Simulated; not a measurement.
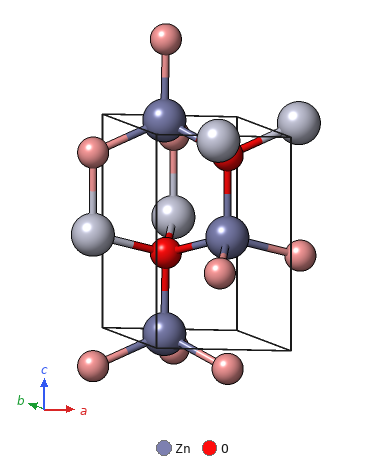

Structure drawing (ball-and-stick), viewed slightly off an axis. One unit cell is framed, with atoms on its boundary repeated. Outside the box, the atoms bonded to those within are drawn, in fainter colours. Cell: a = 3.30 Å, b = 3.30 Å, c = 5.28 Å, α = 90.03°, β = 90.09°, γ = 120.00°.

The model is a known structure type with the cell strained and the atoms shaken on purpose; its atoms and cell weren't optimised. A calculation with the program used it as input.

**Characterise what is shown.**

The formula is ZnO. The atoms as placed leave only P1. It is a distorted form of a primitive hexagonal structure, space group P6_3mc (No. 186) within 0.25 Å: wurtzite. Atoms per cell: 4 (2 Zn, 2 O). Zn is linked to four O in a tetrahedral arrangement at about 2.0 Å. Around each O lie four Zn in a tetrahedral arrangement at about 2.0 Å. The bonds build a three-dimensional framework.

Computational set-up: unnamed code, DFT, PAW plane waves, r2SCAN, 500 eV cutoff, 6×6×4 k-mesh, Methfessel-Paxton smearing of 0.15 eV, no spin polarisation.

**Metal or not?**

A semiconductor at this level, with a gap of 1.55 eV on the k-mesh.

**What does a Bader analysis give?**

Zn +1.28 e; O -1.28 e.

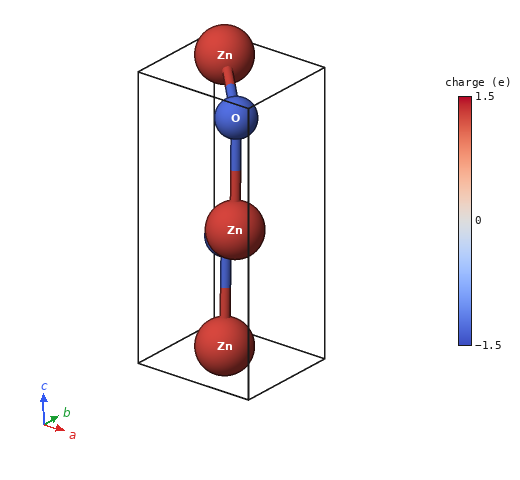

The atoms coloured by those charges. The run's cell of 4 atoms is drawn, so axes and origin can differ from the first picture.

**Does the calculation find this structure at rest?**

No. The largest force is 0.51 eV/Å, on Zn. The pressure is -7.1 GPa, so the cell would contract.

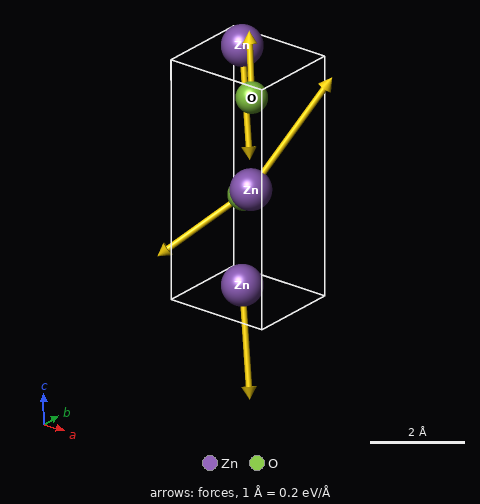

The forces as arrows. The run's cell of 4 atoms is drawn, so axes and origin can differ from the first picture.

Run time: the run behind this (4 atoms in its input) took 58 s of wall time on 2 threads (processor not recorded). The program was a development build.
